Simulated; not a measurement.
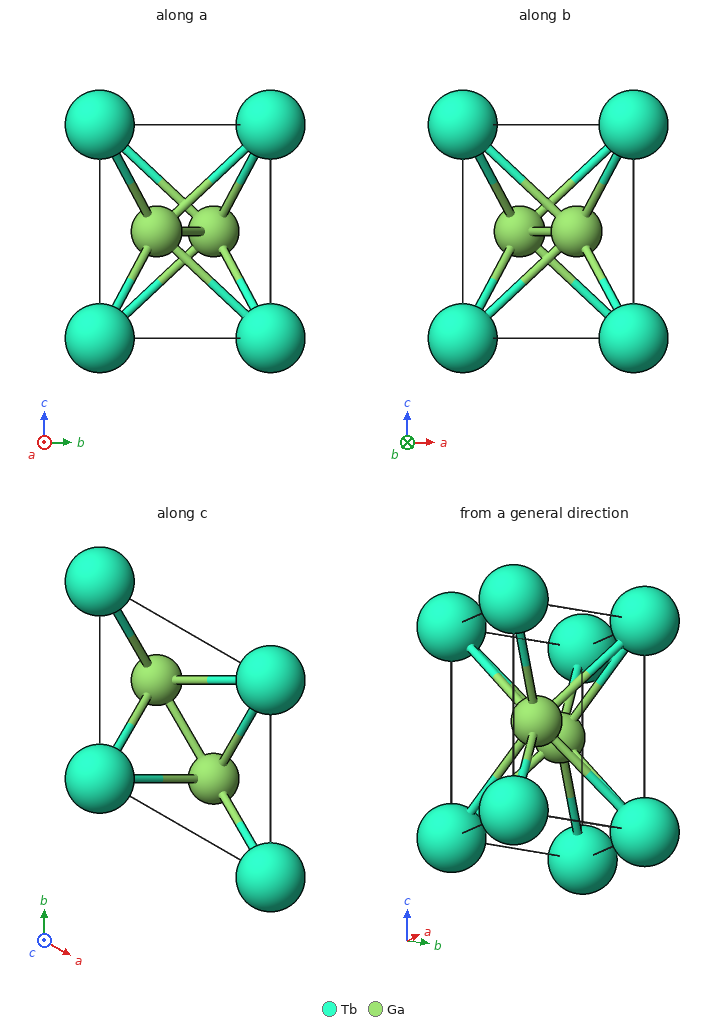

Crystal structure, ball-and-stick style, seen along the a axis, along the b axis, along the c axis and from a general direction. The edges of the conventional unit cell are marked.

The lattice constants are a = 4.062 Å, b = 4.062 Å, c = 4.398 Å, α = 90.00°, β = 90.00°, γ = 120.00°.

Pairs joined by sticks: Ga–Ga up to 2.63 Å, Ga–Tb up to 3.60 Å (cut-off distances).

Work out the formula from the picture.

TbGa2. The cell holds 1 Tb, 2 Ga, counting shared atoms by their share.

What is the Hermann-Mauguin symbol of the space group?

P6/mmm (No. 191), with Tb on 1a and Ga on 2d.

Which prototype does it follow?

AlB₂ type.

How do the bonded atoms link up through the crystal?

The bonds build a three-dimensional framework.

The structure was taken from a structure type known for this compound. Earlier steps of the study, as a rule a relaxation of our own, may have changed the cell and positions, so they can lie some per cent off the listed ones. It went into a calculation with the program.

The r2SCAN single point behind this (3 atoms in its input) took 3.1 min (wall time) on 8 threads of Arm Neoverse N1, with a peak memory of 1.9 GiB. The host was shared, so the time is rough. The program was a development build.
